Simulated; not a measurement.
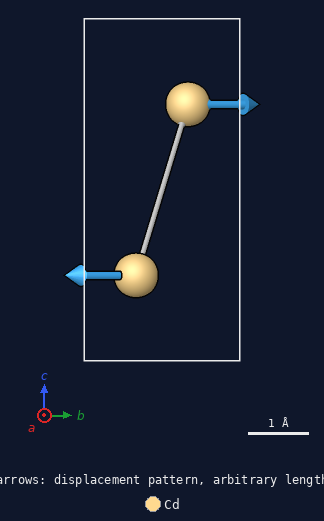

One vibrational mode of solid Cd (a generated structure) at the zone centre. The blue arrows give the relative displacements of the atoms. Style: ball-and-stick. Shown: the conventional cell, along the a axis. Lengths and directions refer to the drawn axes.

Theory: DFT PBE, scalar-relativistic, plane waves, PAW.

Input
```yaml
crystal:
  lattice:
    - [1.5150327395, -2.6241144841, 0.0]
    - [1.5150327395, 2.6241144841, 0.0]
    - [0.0, 0.0, 5.7709359386]
  atoms:
    - { symbol: Cd, position: [0.3333331537, 0.6666668463, 0.25] }
    - { symbol: Cd, position: [0.6666668463, 0.3333331537, 0.75] }
basis:
  ecutwfc: 420
kpoints:
  mp_grid: { grid: [24, 24, 10] }
hamiltonian:
  xc: pbe
scf:
  occupations: { method: fermi_dirac, width: 0.15 }
output:
  eigenvalues: true
phonons:
  method: dfpt
  eigenvectors: true
```

Command:
```bash
dft run input.yaml --threads 1 --pin off --max-ram 2560MiB --backend cpu --events-out ev --progress --plain --runs-dir out
```

The frequencies depend somewhat on the k-mesh and the smearing.

**Give the symmetry, activity and frequency of this mode.**

This is the E₂g mode (doubly degenerate; one member of the set is drawn) at 30 cm⁻¹, the lowest optical level, Raman-active by symmetry. All motion is along b; atoms of one kind move against one another, with no net shift of their sublattice.

The PBE phonon run behind this took 6.8 min of wall time on one thread of Arm Neoverse V1, with a peak memory of 2 GiB. The host was shared, and the program was a development build.
